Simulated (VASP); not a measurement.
## Run report: HfSiO4, geometry relaxation (part 2 of 4)

HfSiO4 (I4mm, 6 atoms in the cell); Kohn-Sham DFT of a periodic cell, PBE, VASP PAW PBE potentials, recommended, no spin polarisation (VASP 6.6.1); cutoff 520 eV, 4×4×4 k-mesh, Gaussian smearing of 0.15 eV. The structure was made by a generator; it need not be a known phase.

Geometry of the input (Å; fractional positions):
```
-2.6421  2.6421  3.1314
2.6421  -2.6421  3.1314
2.6421  2.6421  -3.1314
Hf 0.6846  0.6846  -0.0000
Si 0.1650  0.1650  -0.0000
O  0.6802  0.3239  0.6436
O  0.6802  0.0366  0.3564
O  0.3239  0.6802  0.6436
O  0.0366  0.6802  0.3564
```

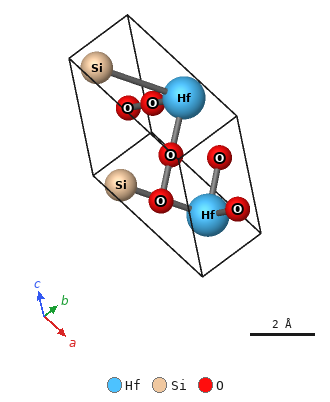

Fig. 1: The structure as given in the input (ball-and-stick view of the cell of the calculation, seen slightly off an axis).

Parts of OUTCAR, continued:
```
  position of ions in fractional coordinates (direct lattice)
     0.684568370  0.684568370  0.000000000
     0.164994030  0.164994030  0.000000000
     0.680239270  0.323855030  0.643615760
     0.680239270  0.036623510  0.356384240
     0.323855030  0.680239270  0.643615760
     0.036623510  0.680239270  0.356384240

  ion indices of the primitive-cell ions
   primitive index   ion index
                 1           1
                 2           2
                 3           3
                 4           4
                 5           5
                 6           6

----------------------------------------------------------------------------------------

 KPOINTS: Automatic mesh

Automatic generation of k-mesh.
 Grid dimensions read from file:
 generate k-points for:    4    4    4

 Generating k-lattice:

  Cartesian coordinates                     Fractional coordinates (reciprocal lattice)
     0.000000000  0.047310737  0.039918570     0.250000000  0.000000000  0.000000000
     0.047310737  0.000000000  0.039918570     0.000000000  0.250000000  0.000000000
     0.047310737  0.047310737  0.000000000     0.000000000  0.000000000  0.250000000

  Length of vectors
     0.061901519  0.061901519  0.066907485

  Shift w.r.t. Gamma in fractional coordinates (k-lattice)
     0.000000000  0.000000000  0.000000000

 Subroutine IBZKPT returns following result:
 ===========================================

 Found     13 irreducible k-points:

 Following reciprocal coordinates:
            Coordinates               Weight
  0.000000  0.000000  0.000000      1.000000
  0.250000  0.000000  0.000000      8.000000
  0.500000  0.000000  0.000000      4.000000
  0.250000  0.250000  0.000000      8.000000
  0.500000  0.250000  0.000000     16.000000
 -0.250000  0.250000  0.000000      4.000000
  0.500000  0.500000  0.000000      2.000000
  0.250000  0.250000  0.250000      2.000000
 -0.250000  0.250000  0.250000      4.000000
  0.500000  0.500000  0.250000      4.000000
 -0.250000  0.500000  0.250000      8.000000
 -0.250000 -0.250000  0.250000      2.000000
  0.500000  0.500000  0.500000      1.000000
   k-points           NKPTS =     13   k-points in BZ     NKDIM =     13   number of bands    NBANDS=     23
   number of dos      NEDOS =    301   number of ions     NIONS =      6
   total plane-waves  NPLWV =  21952
   dimension x,y,z NGX =    28 NGY =   28 NGZ =   28
   dimension x,y,z NGXF=    56 NGYF=   56 NGZF=   56
   ions per type =               1   1   4
   NGX,Y,Z   is equivalent  to a cutoff of   9.55,  9.55,  9.55 a.u.
   NGXF,Y,Z  is equivalent  to a cutoff of  19.10, 19.10, 19.10 a.u.
 SYSTEM =  unknown system
   PREC   = normal    normal or accurate (medium, high low for compatibility)
   ISTART =      0    job   : 0-new  1-cont  2-samecut
   ICHARG =      2    charge: 1-file 2-atom 10-const
   ISPIN  =      1    spin polarized calculation?
   LNONCOLLINEAR =      F non collinear calculations
   LSORBIT =      F    spin-orbit coupling
   LASPH  =      T    aspherical Exc in radial PAW
   ENCUT  =  520.0 eV  38.22 Ry    6.18 a.u.   9.06  9.06  9.06*2*pi/ulx,y,z
   NELM   =     60;   NELMIN=  2; NELMDL= -5     # of ELM steps
   EDIFF  = 0.1E-03   stopping-criterion for ELM
   LREAL  =      F    real-space projection
   EDIFFG = -.8E-01   stopping-criterion for IOM
   NSW    =     24    number of steps for IOM
   IBRION =      2    ionic relax: 0-MD 1-quasi-New 2-CG
   NFREE  =      1    steps in history (QN), initial steepest desc. (CG)
   ISIF   =      3    stress and relaxation
   ISYM   =      2    0-nonsym 1-usesym 2-fastsym
   POTIM  = 0.5000    time-step for ionic-motion
   TEBEG  =    0.0;   TEEND  =   0.0 temperature during run
   PSTRESS=    0.0 pullay stress
   NELECT =      38.0000    total number of electrons
   NUPDOWN=      -1.0000    fix difference up-down
   EMIN   =  10.00;   EMAX   =-10.00  energy-range for DOS
   EFERMI =   0.00;   METHOD = LEGACY
   ISMEAR =     0;   SIGMA  =   0.15  broadening in eV -4-tet -1-fermi 0-gaus
   EFERMI_NEDOS =   21; number of points for ismear=-14 and -15
   IALGO  =     68    algorithm
   IMIX   =      4    mixing-type and parameters
     AMIX     =   0.40;   BMIX     =  1.00
     AMIX_MAG =   1.60;   BMIX_MAG =  1.00
  volume/ion in A,a.u.               =      14.57        98.34
  Fermi-wavevector in a.u.,A,eV,Ry     =   1.240045  2.343345 20.921840  1.537712
  Thomas-Fermi vector in A             =   2.374503
   LORBIT       =      0    0 simple, 1 ext, 2 COOP (PROOUT), +10 PAW based schemes
   GGA     = PE    functional components
   LHFCALC =     F    Hartree Fock is set to
   AEXX    =    0.0000 exact exchange contribution
   IVDW    =     0    specifies the selected vdW correction
   LEPSILON=     F    determine dielectric tensor
   LRPA    =     F    only Hartree local field effects (RPA)
 conjugate gradient relaxation of ions
 non-spin polarized calculation
 RMM-DIIS sequential band-by-band and
 Gauss-broadening in eV      SIGMA  =   0.15
  energy-cutoff  :      520.00
  volume of cell :       87.44
 maximum number of plane-waves:      2376
   NGX = 19   NGY = 19   NGZ = 19

--------------------------------------- Ionic step        1  -------------------------------------------

 number of electron      37.9999985 magnetization

 Free energy of the ion-electron system (eV)
  ---------------------------------------------------
  ext. energy  EPLUGINS =         0.00000000
  ---------------------------------------------------
  free energy    TOTEN  =       -37.69463811 eV

  energy without entropy =      -37.65009811  energy(sigma->0) =      -37.67236811

------------------------ aborting loop because EDIFF is reached ----------------------------------------

  FORCE on cell =-STRESS in cart. coord.  units (eV):
  Direction    XX          YY          ZZ          XY          YZ          ZX
  --------------------------------------------------------------------------------------
  -------------------------------------------------------------------------------------
  Total        6.9804063      6.9804063     -2.4179098      0.0000000      0.0000000      0.0000000
  in kB      127.9073928    127.9073928    -44.3052346      0.0000000      0.0000000      0.0000000
  external PRESSURE =      70.5031837 kB  Pullay stress =       0.0000000 kB

 VOLUME and BASIS-vectors are now :
 -----------------------------------------------------------------------------
  energy-cutoff  :      520.00
  volume of cell :       87.44
      direct lattice vectors                 reciprocal lattice vectors
    -2.642106400  2.642106400  3.131374720     0.000000000  0.189242946  0.159674279
     2.642106400 -2.642106400  3.131374720     0.189242946  0.000000000  0.159674279
     2.642106400  2.642106400 -3.131374720     0.189242946  0.189242946  0.000000000

 POSITION                                       TOTAL-FORCE (eV/Angst)
 -----------------------------------------------------------------------------------
      0.00000      0.00000      4.28728        -0.000000      0.000000     -0.069486
      0.00000      0.00000      1.03332        -0.000000     -0.000000      0.304367
      0.75890      2.64211      1.12879        -3.459896      0.000000     -0.058720
     -0.75890      2.64211      1.12879         3.459896     -0.000000     -0.058720
      2.64211      0.75890      1.12879        -0.000000     -3.459896     -0.058720
      2.64211     -0.75890      1.12879        -0.000000      3.459896     -0.058720
 -----------------------------------------------------------------------------------
    total drift:                                0.000006      0.000006      0.001061

  FREE ENERGIE OF THE ION-ELECTRON SYSTEM (eV)
  ---------------------------------------------------
  free  energy   TOTEN  =       -37.6946381148 eV

  energy  without entropy=      -37.6500981133  energy(sigma->0) =      -37.67236811

--------------------------------------- Ionic step        2  -------------------------------------------

 number of electron      37.9999953 magnetization

------------------------ aborting loop because EDIFF is reached ----------------------------------------

  FORCE on cell =-STRESS in cart. coord.  units (eV):
  Direction    XX          YY          ZZ          XY          YZ          ZX
  --------------------------------------------------------------------------------------
  -------------------------------------------------------------------------------------
  Total       -4.2883218     -4.2883218     -3.9575819      0.0000000      0.0000000      0.0000000
  in kB      -71.8451581    -71.8451581    -66.3040493      0.0000000      0.0000000      0.0000000
  external PRESSURE =     -69.9981218 kB  Pullay stress =       0.0000000 kB

 VOLUME and BASIS-vectors are now :
 -----------------------------------------------------------------------------
  energy-cutoff  :      520.00
  volume of cell :       95.63
      direct lattice vectors                 reciprocal lattice vectors
    -2.790396087  2.790396087  3.070497462     0.000000000  0.179186031  0.162840063
     2.790396087 -2.790396087  3.070497462     0.179186031  0.000000000  0.162840063
     2.790396087  2.790396087 -3.070497462     0.179186031  0.179186031  0.000000000

 POSITION                                       TOTAL-FORCE (eV/Angst)
 -----------------------------------------------------------------------------------
      2.79040      2.79040      1.13015         0.000000      0.000000     -0.198871
      2.79040      2.79040     -2.04287         0.000000      0.000000      0.145790
      0.62521      2.79040      1.10407         7.687844      0.000000      0.013270
     -0.62521      2.79040      1.10407        -7.687844      0.000000      0.013270
      2.79040      0.62521      1.10407         0.000000      7.687844      0.013270
      2.79040     -0.62521      1.10407         0.000000     -7.687844      0.013270
 -----------------------------------------------------------------------------------
    total drift:                               -0.000007     -0.000007      0.000826

  FREE ENERGIE OF THE ION-ELECTRON SYSTEM (eV)
  ---------------------------------------------------
  free  energy   TOTEN  =       -36.9055493068 eV

  energy  without entropy=      -36.8923793366  energy(sigma->0) =      -36.89896432

--------------------------------------- Ionic step        3  -------------------------------------------

 number of electron      37.9999970 magnetization

------------------------ aborting loop because EDIFF is reached ----------------------------------------

  FORCE on cell =-STRESS in cart. coord.  units (eV):
  Direction    XX          YY          ZZ          XY          YZ          ZX
  --------------------------------------------------------------------------------------
  -------------------------------------------------------------------------------------
  Total       -4.1476994     -4.1476994     -2.9629965      0.0000000     -0.0000000      0.0000000
  in kB      -73.0652867    -73.0652867    -52.1957270      0.0000000     -0.0000000      0.0000000
  external PRESSURE =     -66.1087668 kB  Pullay stress =       0.0000000 kB

 VOLUME and BASIS-vectors are now :
 -----------------------------------------------------------------------------
  energy-cutoff  :      520.00
  volume of cell :       90.95
      direct lattice vectors                 reciprocal lattice vectors
    -2.706035550  2.706035550  3.105129933     0.000000000  0.184772148  0.161023858
     2.706035550 -2.706035550  3.105129933     0.184772148  0.000000000  0.161023858
     2.706035550  2.706035550 -3.105129933     0.184772148  0.184772148  0.000000000

 POSITION                                       TOTAL-FORCE (eV/Angst)
 -----------------------------------------------------------------------------------
      0.00000      0.00000      4.24995         0.000000     -0.000000     -0.041205
      0.00000      0.00000      1.03077        -0.000000     -0.000000      0.195688
      0.69839      2.70604      1.11815        -0.338554     -0.000000     -0.038621
     -0.69839      2.70604      1.11815         0.338554     -0.000000     -0.038621
      2.70604      0.69839      1.11815         0.000000     -0.338554     -0.038621
      2.70604     -0.69839      1.11815         0.000000      0.338554     -0.038621
 -----------------------------------------------------------------------------------
    total drift:                                0.000003      0.000003      0.001832

  FREE ENERGIE OF THE ION-ELECTRON SYSTEM (eV)
  ---------------------------------------------------
  free  energy   TOTEN  =       -38.4580161638 eV

  energy  without entropy=      -38.4514603279  energy(sigma->0) =      -38.45473825

 E-fermi :   4.1879     XC(G=0):  -9.9960     alpha+bet : -9.5265

 val. band max:        4.1409992978   @ k =   0.5000   0.5000   0.0000
 cond. band min:       4.2701661332   @ k =   0.5000   0.0000   0.0000
 fundamental gap:      0.1291668354
 Fermi energy:         4.1879174005

 k-point     1 :       0.0000    0.0000    0.0000
  band No.  band energies     occupation
      1     -28.0402      2.00000
      2     -28.0402      2.00000
      3     -27.4770      2.00000
      4     -20.4851      2.00000
      5     -20.1846      2.00000
      6     -11.8268      2.00000
      7     -11.8268      2.00000
      8      -6.3826      2.00000
      9      -6.1222      2.00000
     10      -3.1051      2.00000
     11      -3.1051      2.00000
     12      -3.0981      2.00000
     13      -2.8904      2.00000
     14      -1.7147      2.00000
     15      -0.6573      2.00000
     16       0.6934      2.00000
     17       0.6935      2.00000
     18       2.8752      2.00000
     19       3.9341      1.98331
     20       6.0133      0.00000
     21       6.2603      0.00000
     22       6.2606      0.00000
     23       7.4026      0.00000

 k-point     2 :       0.2500    0.0000    0.0000
  band No.  band energies     occupation
      1     -28.0581      2.00000
      2     -28.0411      2.00000
      3     -27.4782      2.00000
      4     -20.3860      2.00000
      5     -20.1209      2.00000
      6     -12.5352      2.00000
      7     -11.8337      2.00000
      8      -6.2362      2.00000
      9      -5.2060      2.00000
     10      -3.9211      2.00000
     11      -3.4235      2.00000
     12      -2.8938      2.00000
     13      -2.1963      2.00000
     14      -1.5958      2.00000
     15       0.1100      2.00000
     16       0.8540      2.00000
     17       1.2599      2.00000
     18       2.5511      2.00000
     19       2.6716      2.00000
     20       5.2964      0.00000
     21       6.1620      0.00000
     22       7.0361      0.00000
     23       7.3424      0.00000

 k-point     3 :       0.5000    0.0000    0.0000
  band No.  band energies     occupation
      1     -28.0757      2.00000
      2     -28.0419      2.00000
      3     -27.4793      2.00000
      4     -20.3294      2.00000
      5     -20.0023      2.00000
      6     -13.1313      2.00000
      7     -11.8407      2.00000
      8      -6.2012      2.00000
      9      -4.5713      2.00000
     10      -3.7748      2.00000
     11      -3.6613      2.00000
     12      -2.7926      2.00000
     13      -2.4282      2.00000
     14      -0.8665      2.00000
     15       1.0118      2.00000
     16       1.3349      2.00000
     17       1.7057      2.00000
     18       1.7203      2.00000
     19       2.0921      2.00000
     20       4.2702      0.43807
     21       5.5765      0.00000
     22       6.0684      0.00000
     23       7.2936      0.00000

 k-point     4 :       0.2500    0.2500    0.0000
  band No.  band energies     occupation
      1     -28.0589      2.00000
      2     -28.0589      2.00000
      3     -27.4794      2.00000
      4     -20.2053      2.00000
      5     -20.1382      2.00000
      6     -12.6288      2.00000
      7     -12.4517      2.00000
      8      -5.2296      2.00000
      9      -5.1076      2.00000
     10      -4.5829      2.00000
     11      -2.8274      2.00000
     12      -2.7833      2.00000
     13      -2.4831      2.00000
     14      -1.3827      2.00000
     15       0.7509      2.00000
     16       1.3710      2.00000
     17       1.6170      2.00000
     18       1.7351      2.00000
     19       2.2368      2.00000
     20       5.2396      0.00000
     21       5.3490      0.00000
     22       6.8549      0.00000
     23       7.3014      0.00000

 k-point     5 :       0.5000    0.2500    0.0000
  band No.  band energies     occupation
      1     -28.0758      2.00000
      2     -28.0585      2.00000
      3     -27.4790      2.00000
      4     -20.1888      2.00000
      5     -19.9824      2.00000
      6     -13.1532      2.00000
      7     -12.5163      2.00000
      8      -5.1506      2.00000
      9      -5.0164      2.00000
     10      -4.0368      2.00000
     11      -3.2147      2.00000
     12      -2.6995      2.00000
     13      -2.1049      2.00000
     14      -1.0415      2.00000
     15       1.2086      2.00000
     16       1.4281      2.00000
     17       1.6554      2.00000
     18       1.9744      2.00000
     19       2.8083      2.00000
     20       4.6129      0.00006
     21       5.4277      0.00000
     22       5.5267      0.00000
     23       6.8202      0.00000
```

Run time: the PBE cell relaxation behind this (6 atoms in its input) took 1.7 min on one MPI rank of Intel Xeon Platinum 8488C (Sapphire Rapids). Command: `mpirun -np 1 vasp_std > vasp.out`. The host was shared with other jobs, which can slow a run.
